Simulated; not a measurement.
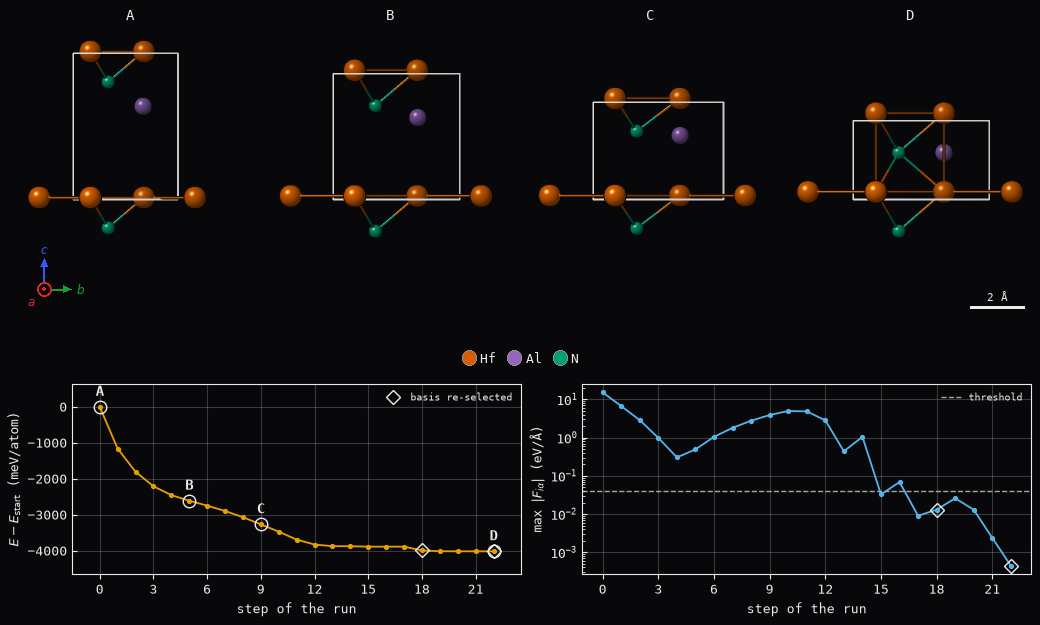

Frames of a relaxation of solid Hf₃AlN (a generated structure, set up in P3m1) (coarse preliminary run), marked on the history of the run. The picture is a ball-and-stick view of the cell of the calculation, seen along the a axis.

Method: DFT PBE, scalar-relativistic, plane waves, PAW. Set-up: plane-wave cutoff 420 eV; k-point mesh 6 × 6 × 4; occupations gaussian; smearing width 0.1 eV; no spin polarisation; cell and atoms relaxed; force threshold 0.04 eV/Å; at most 70 steps.

What happens along the run?

The largest move relative to the cell is that of the N atom, 0.62 Å along −c. Largest moves by element: N 0.62 Å, Hf 0.25 Å, Al 0.12 Å. The drawn cell changes as follows: a = b 4.543 → 5.905 Å (+30.0 %), c 5.492 → 2.957 Å (−46.2 %); the volume changes by −9.1 %. Some distances before and after: Hf–Hf 5.492 → 2.957 Å, Hf–N 4.548 → 2.257 Å, Hf–Hf 2.219 → 2.951 Å, Hf–Hf 2.324 → 2.953 Å. New near contacts form, among them: Hf–N (4.55 → 2.26 Å). The space group (tolerance 0.01 Å) goes from P3m1 (No. 156) to P-6m2 (No. 187). After 20 accepted moves (22 points after the start) the energy has fallen by 4015 meV per atom. Largest force component: 15 eV/Å at the start, 0.00044 eV/Å at the end. The pressure goes from 71.53 to 0.04 GPa. At 2 points the geometry stayed and the basis and grid were re-selected for the new cell (energy shift of 105 meV per atom at most each time). The run took 6.6 min on 1 thread of Arm Neoverse V2, on a shared host, peak memory 0.4 GiB. Energy changes below include the shifts from bases selected anew. From step 0 to 5: the N atom moves most (0.28 Å), volume +25.9 %, energy −2609 meV per atom. From step 5 to 9: the N atom moves most (0.16 Å), volume −18.3 %, energy −657 meV per atom. From step 9 to 22: the N atom moves most (0.31 Å), volume −11.6 %, energy −750 meV per atom.
